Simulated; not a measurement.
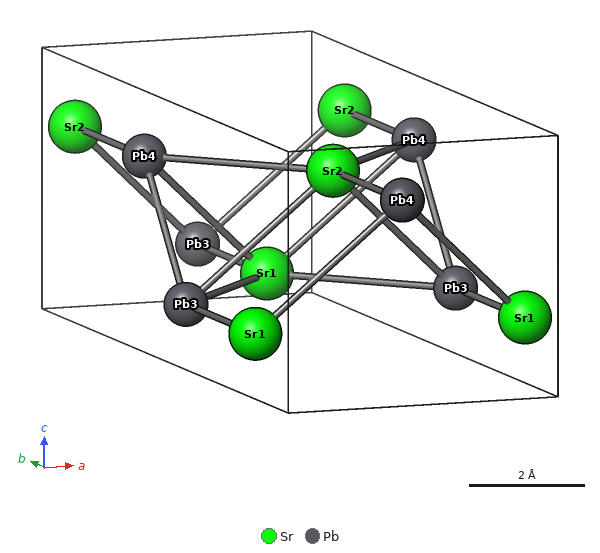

*The input geometry (ball-and-stick view of the cell 2 times as large as that of the calculation, set on its symmetry axes, seen slightly off an axis; atoms are numbered from 1 in the order of the input).*

Near neighbours in the crystal (not all of them lie inside the picture): Sr has 7 Pb at 3.43 to 3.66 Å; Pb has 2 Pb at 3.09 Å and 7 Sr at 3.43 to 3.66 Å.

Band-structure calculation of SrPb

- system: SrPb (Cmcm, 4 atoms in the cell)
- method: DFT PBEsol, scalar-relativistic, plane waves, PAW, no spin polarisation

Figures and captions count atoms from 1; the log counts them from 0 in places.

### The program's output
```
scf.n_extra_bands = 20 over 24 filled bands (N_el = 48.0): the run solves 44 bands
Engine: dft, x86_64-unknown-linux-gnu
Pseudopotentials: kind: paw
Pseudopotential: Sr, paw, valence charge 10, recommended cutoff 420 eV (normal), Sr.paw
Pseudopotential: Pb, paw, valence charge 14, recommended cutoff 420 eV (normal), Pb.paw
Functional definition: PBEsol
  exchange = pbesol_x
  correlation = pbesol_c
Crystal: 4 atoms, lattice volume = 141.547 Å³
Basis set: ecut = 420 eV, 2779 PW (Γ), exchange–correlation on 90×90×64 points (8 copies of the dense FFT grid, shifted against one another)
Bands: 44, of which v1, the nominal top of the filled ones, is band 24 counted from 1 (23 counted from 0)
Symmetry: 8 space group operations
Space group: Cmcm (ITA 63), of the structure as read, at distance tolerance 5.2e-5 Å
k-points: 105 of 512
Non-local potential: Sr, projectors of the file, l = 0: 3, l = 1: 2, l = 2: 2
Non-local potential: Pb, projectors of the file, l = 0: 2, l = 1: 2, l = 2: 2, l = 3: 2
PAW form: soft (Blöchl's): semilocal exchange-correlation on the pseudo side does not see the compensation charge
PAW frozen core: Sr, regenerated for the run's functional, and the local potential with it (the file was generated under x = pbe(κ = 0.804, μ = 0.2195149727645171), c = pbe(β = 0.06672455060314922))
PAW frozen core: Pb, regenerated for the run's functional, and the local potential with it (the file was generated under x = pbe(κ = 0.804, μ = 0.2195149727645171), c = pbe(β = 0.06672455060314922))
PAW one-centre angular grid: Sr, 110 points (default); XC on 64 Gauss nodes
PAW one-centre angular grid: Pb, 590 points (default); XC on 64 Gauss nodes
Initial density: superposition of atomic densities (neutral atoms: chi_scale 0, normalization atom), corrected by the library's trained network
Initial wavefunctions: pseudopotential atomic-orbital guess
Functional: x = pbesol(κ = 0.804, μ = 0.12345679012345678), c = pbesol(β = 0.046)
SCF iter   1: F=—  HF=-30496.652507 eV  |F-HF|=—  |Δ(HF+E_count)|=         —  Δρ=2.32e-3  dr2=1.48e-2  ethr=1.77e-3  ⟨swp⟩=9.5  Hψ=28559  notcnv=0  defer=566
preconditioner: auto → Kerker (q_TF=auto, 2.278 Å⁻¹)  [metal: Δε(μ)=0.009 eV  Ē_g=18.652 eV  σ=0.050 eV  W_gap=0.10  n_scr=26 (ndim 8)  ℏωp=20.7 eV  f_vac=0.000  D(μ)=1.63/eV (n_scr^D=8)]
SCF iter   2: F=—  HF=-30496.650874 eV  |F-HF|=—  |Δ(HF+E_count)|=   1.63e-3  Δρ=1.33e-3  dr2=6.51e-3  ethr=3.08e-5  ⟨swp⟩=2.3  Hψ=7195  notcnv=0  defer=985
SCF iter   3: F=—  HF=-30496.649369 eV  |F-HF|=—  |Δ(HF+E_count)|=   1.51e-3  Δρ=3.35e-4  dr2=3.70e-4  ethr=1.36e-5  ⟨swp⟩=2.8  Hψ=4803  notcnv=0  defer=985
SCF iter   4: F=—  HF=-30496.649296 eV  |F-HF|=—  |Δ(HF+E_count)|=   7.26e-5  Δρ=8.52e-5  dr2=2.41e-5  ethr=7.70e-7  ⟨swp⟩=2.0  Hψ=3673  notcnv=0  defer=985
SCF iter   5: F=—  HF=-30496.649288 eV  |F-HF|=—  |Δ(HF+E_count)|=   8.74e-6  Δρ=2.88e-5  dr2=1.58e-6  ethr=5.02e-8  ⟨swp⟩=2.4  Hψ=4410  notcnv=0  defer=985
SCF iter   6: F=—  HF=-30496.649288 eV  |F-HF|=—  |Δ(HF+E_count)|=   4.16e-7  Δρ=6.55e-6  dr2=1.07e-7  ethr=3.29e-9  ⟨swp⟩=2.8  Hψ=5546  notcnv=0  defer=985
SCF iter   7: F=-30496.649288 eV  HF=-30496.649288 eV  |F-HF|=1.11e-8  |Δ(HF+E_count)|=   1.88e-8  Δρ=3.00e-6  dr2=2.00e-8  ethr=2.08e-10  ⟨swp⟩=18.6  Hψ=39718  notcnv=0
SCF 1 converged in 7 iterations: F = -30496.649288 eV  dr2 = 2.00e-8
  greatest PAW one-centre occupation: 0.987 electrons in one spin orbital (limit 2), on the Sr atom at site 1 (counted from 0), in its partial waves of l = 0
```

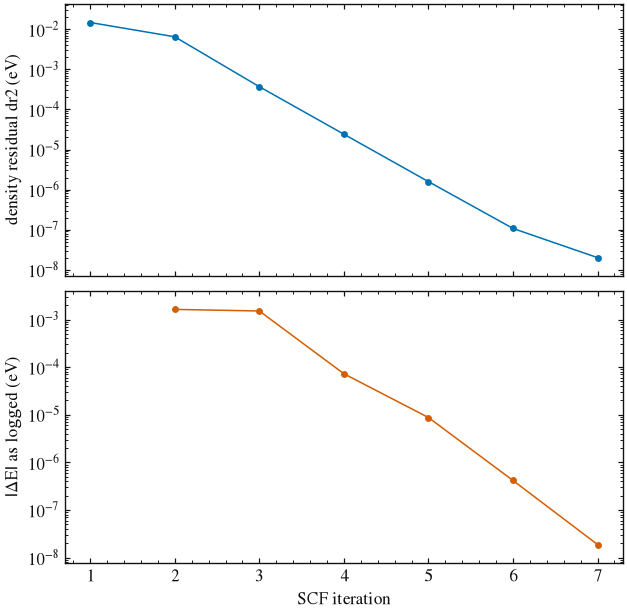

*Convergence of the self-consistent field: density residual dr2 and size of the energy change against the SCF iteration.*

The residual falls at every step.

```
NSCF: frozen V_eff on 158 k-points
NSCF: frozen V_eff on 301 k-points
SCF converged after 7 iterations
Free energy (F): -30496.649288 eV
Harris-Foulkes:  -30496.649288 eV  (|F-HF|=1.11e-8)
Internal energy: -30496.647228 eV  (E = F + TS)
E sigma→0 (E₀):  -30496.648258 eV
Entropy (-TS):   -0.002060 eV (-0.515 meV/atom)
Fermi energy:    8.635133 eV
--- Per-component energies (eV) ---
  E_band       = -322.867034
  E_kinetic    = 1073.438909
  E_local      = -3862.608036  (includes V_loc(G=0)·N_el)
  E_nonlocal   = 1109.344304
  E_hartree    = 1354.650265
  E_xc         = -780.000005
  E_vxc        = -587.350693  (∫ρ·V_xc dr)
  E_paw        = -25806.571003  (= ΣΔE_a)
  E_vpaw       = -764.989545  (= ΣTr[D̂ρ^β])
  E_aug_tail   = 0.000094  (compensation charges beyond the density's cutoff)
  E_ewald      = -3585.294685
  E_core_change = 0.392928  (= ΣΔE_core)
  E_smearing   = -0.002060  (= −TS)
  E_closure    = 0.000000  (closes the sum)
  Σ components = -30496.649288   (vs F -30496.649288, Δ=0.00e0)
--- Forces (eV/Å), atoms counted from 1 ---
  atom   1  Sr     0.00000000     0.00020224     0.00000000
  atom   2  Sr     0.00000000    -0.00020224     0.00000000
  atom   3  Pb     0.00000000     0.00172486     0.00000000
  atom   4  Pb     0.00000000    -0.00172486     0.00000000
  max |Σ_I F_I| component: 4.34e-19 eV/Å
--- Stress (GPa, compression-positive) ---
        0.000599       0.000000       0.000000
        0.000000      -0.003850       0.000000
        0.000000       0.000000       0.002219
  P = ⅓ Tr σ = -0.0003 GPa (-0.003 kbar)
--- Band table (eV; the first three rows and the last of 105) ---
  k-point 0: bands = ["-27.2226", "-27.2044", "-9.4099", "-9.2950", "-9.2650", "-9.2601", "-9.2041", "-9.1701", "-8.2898", "-8.1622", "-8.0334", "-8.0289", "-7.9729", "-7.8878", "-7.8684", "-7.8441", "-7.8117", "-7.7498", "-1.4128", "1.5110", "6.5335", "7.4545", "7.8194", "8.8132", "9.3658", "9.5922", "10.6544", "10.7941", "11.5611", "11.6708", "11.9877", "12.1943", "12.3740", "12.6590", "13.1495", "13.8819", "14.2328", "14.5835", "15.4519", "15.9639", "16.4143", "17.4698", "17.9340", "19.4213"]
  k-point 1: bands = ["-27.2216", "-27.2048", "-9.4027", "-9.2997", "-9.2715", "-9.2698", "-9.2092", "-9.1838", "-8.2807", "-8.1468", "-8.0345", "-8.0208", "-7.9766", "-7.8767", "-7.8764", "-7.8477", "-7.8096", "-7.7564", "-1.2988", "1.4636", "6.6381", "6.9921", "7.4447", "9.1028", "9.5934", "9.6666", "10.0709", "10.4315", "11.1525", "12.0645", "12.2281", "12.4164", "13.1028", "13.1971", "13.2136", "14.0825", "14.2284", "14.4797", "15.6740", "15.8395", "16.0806", "17.4586", "18.0469", "19.1899"]
  k-point 2: bands = ["-27.2190", "-27.2062", "-9.3829", "-9.3101", "-9.2924", "-9.2876", "-9.2242", "-9.2168", "-8.2525", "-8.1055", "-8.0550", "-7.9914", "-7.9790", "-7.9002", "-7.8569", "-7.8557", "-7.8044", "-7.7713", "-0.9673", "1.2584", "6.2029", "6.9013", "7.4435", "8.5747", "8.6939", "9.6637", "9.9623", "10.6407", "11.7084", "12.2914", "12.4187", "12.6774", "13.7524", "13.8528", "13.9484", "14.1240", "14.4065", "14.8288", "15.1846", "15.5411", "16.6454", "17.5216", "18.0001", "18.4336"]
  k-point 104: bands = ["-27.2116", "-27.2116", "-9.3915", "-9.3915", "-9.3117", "-9.3117", "-9.2152", "-9.2152", "-8.1507", "-8.1507", "-7.9783", "-7.9783", "-7.9764", "-7.9764", "-7.8444", "-7.8444", "-7.7947", "-7.7947", "0.3201", "0.3201", "5.3917", "5.3917", "7.9767", "7.9767", "9.6236", "9.6236", "11.4196", "11.4196", "11.5414", "11.5414", "12.0749", "12.0749", "13.1996", "13.1996", "15.2219", "15.2219", "15.4027", "15.4027", "16.5078", "16.5078", "16.7058", "16.7058", "17.2994", "17.2994"]
--- Löwdin populations: 4 sites ---
  site symbol       q [e]
     0     Sr      8.4706
     1     Sr      8.4706
     2     Pb     15.2232
     3     Pb     15.2232
  spilling = 0.012760 (of n_electrons = 48.000000)
```

### File populations.tsv
```
# site	symbol	l	j	q
# orbitals = lowdin
# n_electrons = 48.000000
# spilling = 0.012760
0	Sr	0_4S	-	1.967774
0	Sr	0_5S	-	0.519821
0	Sr	1_4P	-	5.982958
1	Sr	0_4S	-	1.967774
1	Sr	0_5S	-	0.519821
1	Sr	1_4P	-	5.982958
2	Pb	0_6S	-	1.745224
2	Pb	1_6P	-	3.488554
2	Pb	2_5D	-	9.989441
3	Pb	0_6S	-	1.745224
3	Pb	1_6P	-	3.488554
3	Pb	2_5D	-	9.989441
```

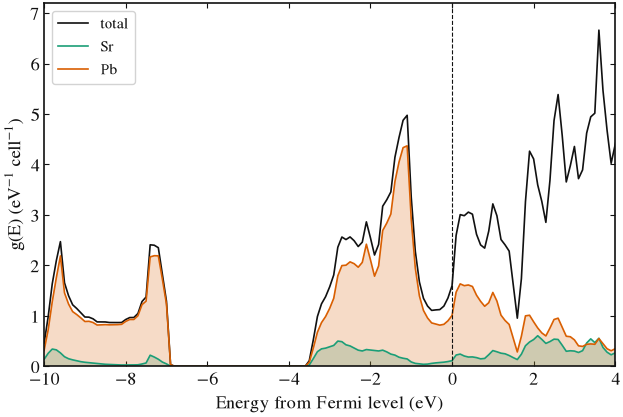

*Density of states (projected on Löwdin-orthogonalised atomic shells), with energies from the Fermi level.*

There are states at the Fermi level: a metal at this level of theory.

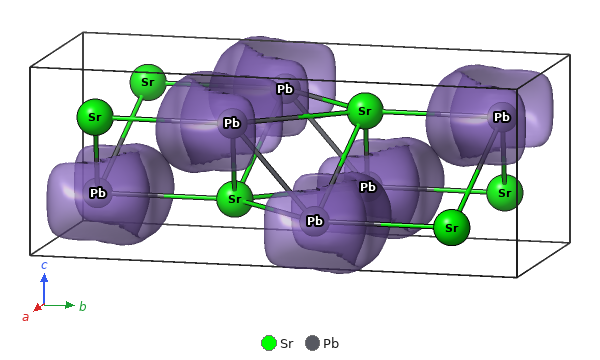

*Isosurface of the electron localisation function at 0.45 (purple), seen slightly off an axis. Only the valence region is drawn (cores and ρ < 0.01 e/Å³ removed). Sticks mark near contacts. The outline is the cell set on symmetry axes.*

Profiles from the grid: Pb–Pb (3.09 Å): the ELF is about 0.35 at the midpoint; no localised pair between them. The plotted fields are those of the smooth pseudo-waves, so they aren't physical inside the PAW spheres.

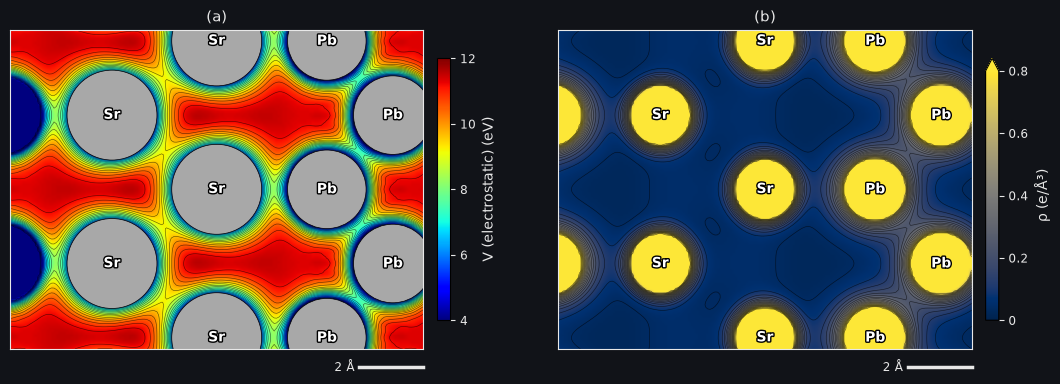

*(a) electrostatic potential (local pseudopotential plus Hartree) felt by an electron; (b) valence electron density on the (100) plane of the conventional cell. Grey discs, where drawn, cover atomic cores.*

The plane passes through Sr and Pb nuclei. Pb–Pb (3.09 Å): ρ is about 0.24 e/Å³ halfway. Sr–Pb (3.43 Å): ρ at the midpoint is about 0.12 e/Å³. Away from the nuclei the density in this plane falls to 0.03 e/Å³ at its lowest. Outside the cores the potential energy rises away from the atoms and is highest about 2.4 Å from the nearest atoms; outside the discs it spans about 7 eV, and its zero is arbitrary.

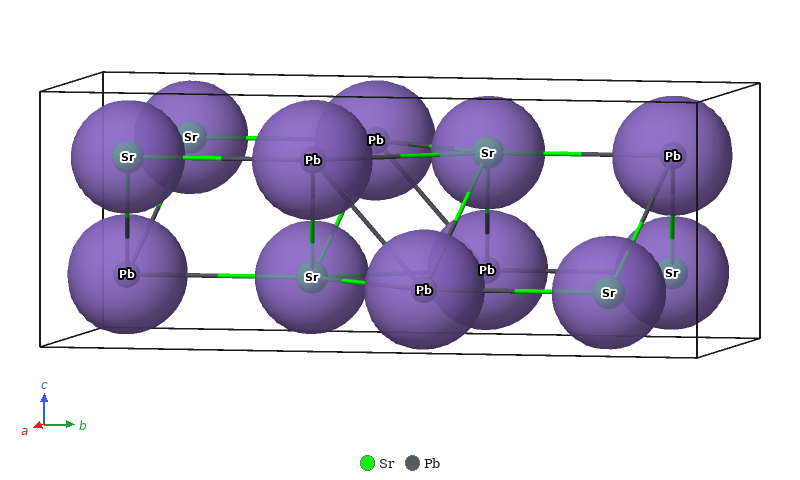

*Isosurface of the valence electron density at 0.5 e/Å³ (purple), seen at an oblique angle. Sticks mark near contacts. The outline is the cell set on symmetry axes.*

At this value the density breaks into separate islands; it holds about 70 % of the electrons treated as valence (semicore included). It is pinched off along the Pb–Pb (3.09 Å), Sr–Pb (3.43 Å) and Sr–Pb (3.66 Å) contacts. On the grid the lowest density along these lines, outside the cores, is 0.24 e/Å³ (Pb–Pb, 3.09 Å), 0.11 e/Å³ (Sr–Pb, 3.43 Å) and 0.08 e/Å³ (Sr–Pb, 3.66 Å).

This output came from the following input.

### Input
```yaml
crystal:
  lattice:
    - [2.5155151701, -6.0877339667, 0.0]
    - [2.5155151701, 6.0877339667, 0.0]
    - [0.0, 0.0, 4.6215627602]
  atoms:
    - { symbol: Sr, position: [0.8660971392, 0.1339028608, 0.25] }
    - { symbol: Sr, position: [0.1339028608, 0.8660971392, 0.75] }
    - { symbol: Pb, position: [0.5844114919, 0.4155885081, 0.25] }
    - { symbol: Pb, position: [0.4155885081, 0.5844114919, 0.75] }
basis:
  ecutwfc: 420
  ecutrho_ratio: 4
kpoints:
  mp_grid: { grid: [8, 8, 8] }
  band_path:
    path:
      - [[0.0, 0.0, 0.0], [-0.5, 0.5, 0.0], [-0.29268571, 0.70731429, 0.0]]
      - [[0.29268571, 0.29268571, 0.0], [0.0, 0.0, 0.0], [0.0, 0.0, 0.5], [0.29268571, 0.29268571, 0.5]]
      - [[-0.29268571, 0.70731429, 0.5], [-0.5, 0.5, 0.5], [-0.5, 0.5, 0.0]]
      - [[0.0, 0.0, 0.0], [0.0, 0.5, 0.0], [0.0, 0.5, 0.5], [0.0, 0.0, 0.5], [-0.5, 0.5, 0.5]]
    npoints: 14
hamiltonian:
  xc: pbesol
scf:
  occupations: { method: gaussian, width: 0.05 }
  n_extra_bands: 20
output:
  forces: true
  stress: true
  eigenvalues: true
  populations: true
  dos: { projected: true, de: 0.02, nscf_kmesh: { grid: [12, 12, 12] } }
  bader: false
  write_density: true
  write_potential: true
  elf: true
  volumetric_format: npy
```

Launch command:
```bash
dft run input.yaml --threads 4 --pin off --max-ram 4096MiB --backend cpu --events-out ev --progress --plain --runs-dir out
```

### Results in brief

| quantity | value |
| --- | --- |
| outcome | converged |
| space group (tolerance 0.01 Å) | Cmcm (63) |
| electrons treated | 48 |
| free energy | −30496.6493 eV |
| Fermi energy | 8.635 eV |
| gap on the k-point mesh | none (metallic) |
| pressure | 0.00 GPa |
| largest force (length of the vector) | 0.002 eV/Å |
| hardware | 4 threads of an x86-64 CPU, shared host |
| wall time | 22 s (CPU time 83 s) |
| peak memory | 1.3 GiB |

Spin–orbit coupling is left out, which matters for Pb.
